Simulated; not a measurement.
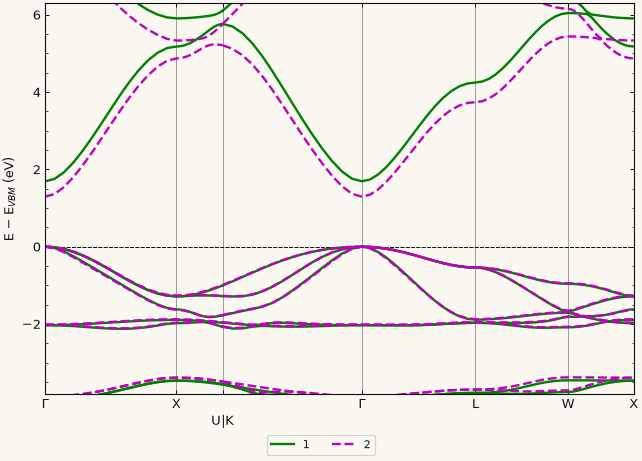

Band structures of AgCl, space group F-43m (No. 216), 2 atoms in the cell, by two methods on the same cell. Each is counted from its own valence-band top.

### Which curve is which? The methods: r2SCAN, PBE.

1 is r2SCAN; 2 is PBE. r2SCAN gives a gap of 1.69 eV along the path and PBE gives a gap of 1.29 eV along the path.

Settings. r2SCAN: DFT r2SCAN, scalar-relativistic, plane waves, PAW, no spin polarisation, 8×8×8 k mesh, 500 eV cutoff, Gaussian smearing of 0.02 eV. PBE: DFT PBE, scalar-relativistic, plane waves, PAW, no spin polarisation, 8×8×8 k mesh, 420 eV cutoff.

The structure is an invented one, so it need not be a known or stable phase.

Run times: of two timed runs behind this (inputs of 2 atoms), the shorter took 19 s of wall time and the longer 31 s, on one thread of Arm Neoverse V2. The hosts were shared, and the program was a development build.
